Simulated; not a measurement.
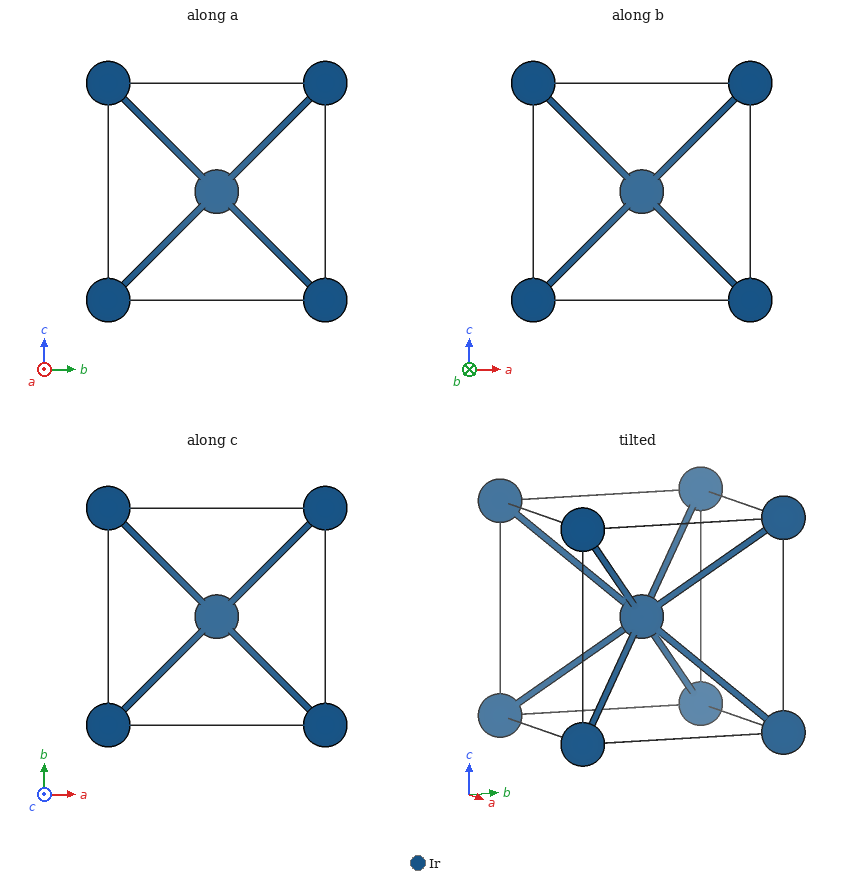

The figure gives a ball-and-stick picture of the atoms, viewed along the a axis, along the b axis, along the c axis and slightly off an axis. The edges of the conventional unit cell are marked.

Lattice parameters: a = 3.167 Å, b = 3.167 Å, c = 3.167 Å, α = 90.00°, β = 90.00°, γ = 90.00°. Put a along x and b in the xy plane.

> Put the structure into a POSCAR file.

```
Ir
1.0
     3.167    0.000    0.000
     0.000    3.167    0.000
     0.000    0.000    3.167
Ir
2
Direct
  0.0000 0.0000 0.0000
  0.5000 0.5000 0.5000
```

It goes back to a structure type filled with this element by a generator (whether the element takes this form wasn't checked). The final geometry of a relaxation with the program, DFT, BLYP, plane waves (420 eV) with PAW, scalar-relativistic is shown.

Time and hardware: the BLYP relaxation behind this took 3 s of wall time on 2 threads of Arm Neoverse V1. The host was shared with other jobs. The program was a development build.
